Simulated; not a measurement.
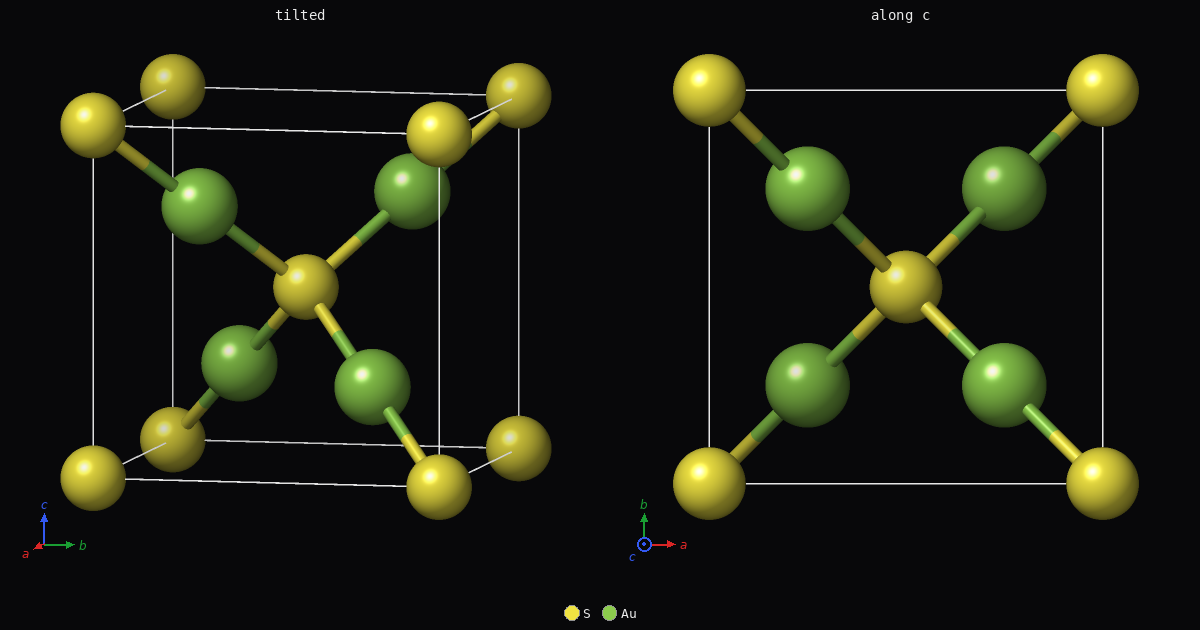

A ball-and-stick rendering, viewed slightly off an axis and along the c axis. One conventional unit cell is outlined, and atoms on its boundary appear in each equivalent place. Cell: a = 5.33 Å, b = 5.33 Å, c = 5.33 Å, α = 90.00°, β = 90.00°, γ = 90.00°.

The cell started as a structure as deposited in the Crystallography Open Database. Earlier steps of the study, as a rule a relaxation of our own, may have changed the cell and positions, so they can lie some per cent off the listed ones. It was run through an electronic-structure code as a DFT input.

Question: What can be read from this drawing?

Answer: The solid is Au$_{2}$S. The symmetry is that of Pn-3m (No. 224), on a primitive cubic lattice. Type of structure: cuprite (Cu₂O) type. Cell content 4 Au, 2 S; Z = 2. The S atoms are each bonded to four Au in a tetrahedral arrangement at about 2.3 Å. The Au atoms are each bonded to two S in a linear arrangement at about 2.3 Å. The bonds build a three-dimensional framework.

Results below were computed with DFT r2SCAN, scalar-relativistic, plane waves, PAW; the settings were plane waves up to 500 eV, k-grid 6×6×6, Gaussian smearing of 0.02 eV, no spin polarisation.

Question: How large a gap does the method give, if there is one?

Answer: A semiconductor at this level, with a gap of 2.35 eV, direct.

Question: State the Bader charges by element.

Answer: Au +0.17 e; S -0.33 e.

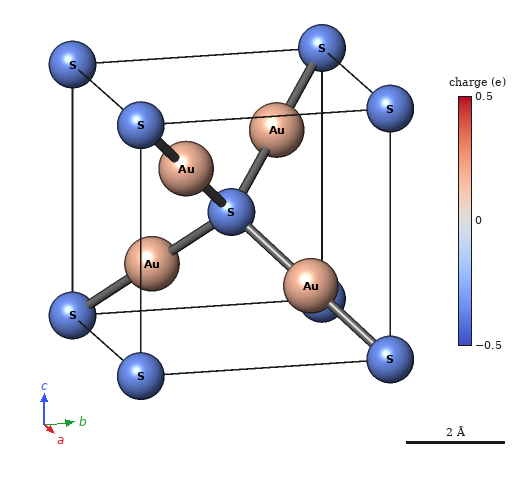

The atoms coloured by those charges. The run's cell of 6 atoms is drawn.

Question: Does the calculation find this structure at rest?

Answer: No. All forces vanish to within 0.01 eV/Å. The pressure is -2.1 GPa, so the cell would contract.

The r2SCAN single point behind this (6 atoms in its input) needed 2.1 min (wall time) on one thread of Intel Xeon at 2.7 GHz, with a peak memory of 0.93 GiB. Launch command: `dft run input.yaml --threads 1 --pin off --max-ram 2560MiB --backend cpu --events-out ev --progress --plain --runs-dir out`. The host was shared with other jobs. The program was a development build.
